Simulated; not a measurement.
The calculation's input:

```
crystal:
  lattice:
    - [5.5517562002, 0.0, -0.0109873831]
    - [0.0, 3.4172515307, 0.0]
    - [-0.0116398638, 0.0, 5.9685871533]
  atoms:
    - { symbol: Al, position: [0.0003269486, 0.0, 0.6647622851] }
    - { symbol: In, position: [0.0028907581, 0.5, 0.1648021599] }
    - { symbol: In, position: [0.5014728052, 0.5, 0.8249328148] }
    - { symbol: In, position: [0.5010962193, 0.0, 0.3433380471] }
    - { symbol: "N", position: [0.6607458993, 0.0, 0.6695952597] }
    - { symbol: "N", position: [0.6156523298, 0.5, 0.1638715174] }
    - { symbol: "N", position: [0.105555692, 0.5, 0.8053273412] }
    - { symbol: "N", position: [0.1122593476, 0.0, 0.3633705748] }
kpoints:
  mp_grid: { grid: [4, 4, 4] }
  band_path:
    path:
      - [0.0, 0.0, 0.0]
      - [0.0, 0.5, 0.0]
      - [0.0, 0.5, 0.5]
      - [0.0, 0.0, 0.5]
      - [-0.5, 0.0, 0.5]
      - [-0.5, 0.5, 0.5]
      - [-0.5, 0.5, 0.0]
      - [-0.5, 0.0, 0.0]
    npoints: 1
hamiltonian:
  xc: hse06
scf:
  occupations: { method: fixed }
  n_extra_bands: 6
output:
  forces: true
  stress: true
  eigenvalues: true
  write_density: true
  write_potential: true
  elf: true
  volumetric_format: npy
```

Run with:

```sh
dft run input.yaml --threads 4 --pin off --max-ram 6451MiB --backend cpu --events-out ev --progress --plain --runs-dir out
```

Below, planes, directions and counts refer to the conventional cell (a = 5.55 Å, b = 3.42 Å, c = 5.97 Å, α = 90.00°, β = 90.23°, γ = 90.00°).

Space group Pm; started from the ordered alloy on wurtzite lattice prototype, which need not be the ambient phase.

Theory: DFT, HSE06, plane waves, PAW.

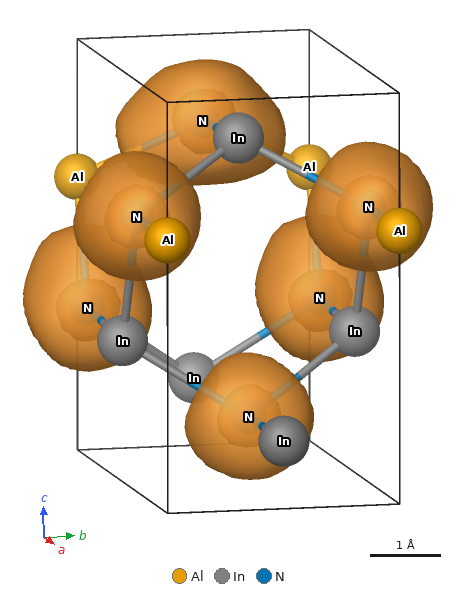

AlIn₃N₄. Isosurface of the electron localisation function at 0.7 (orange), seen slightly off an axis. Only the valence region is drawn (cores and ρ < 0.01 e/Å³ removed). Sticks mark near contacts.

In a PAW calculation such maps are meaningful between the atoms, not at the nuclei.

### Describe the localisation domains.

The ELF exceeds this value in three regions on N in which the atom's valence shell and bonds are merged and one region wrapped around N (its valence shell), counted in one cell of 8 atoms. Regions shared between cells count once. Along the contacts the grid gives the following. Al–N (1.89 Å): the ELF peaks at about 0.90 between the atoms (a shared but strongly polarised pair). In–N (2.12 Å): the ELF peaks at about 0.85 in the valence shell of N, 0.7 Å from its nucleus, and is about 0.25 at the midpoint (no shared electron pair shows on this line).

### Does the calculation give a band gap?

It is gapped, with a Kohn–Sham gap of 1.4 eV at the computed k-points (the band edges may lie off the mesh, which would make the gap smaller).

Run time: the HSE06 single point behind this (8 atoms in its input) took 75 s on 4 threads of Intel Xeon 6975P-C (Granite Rapids), with a peak memory of 2.9 GiB. The host was shared with other jobs. The program was a development build.
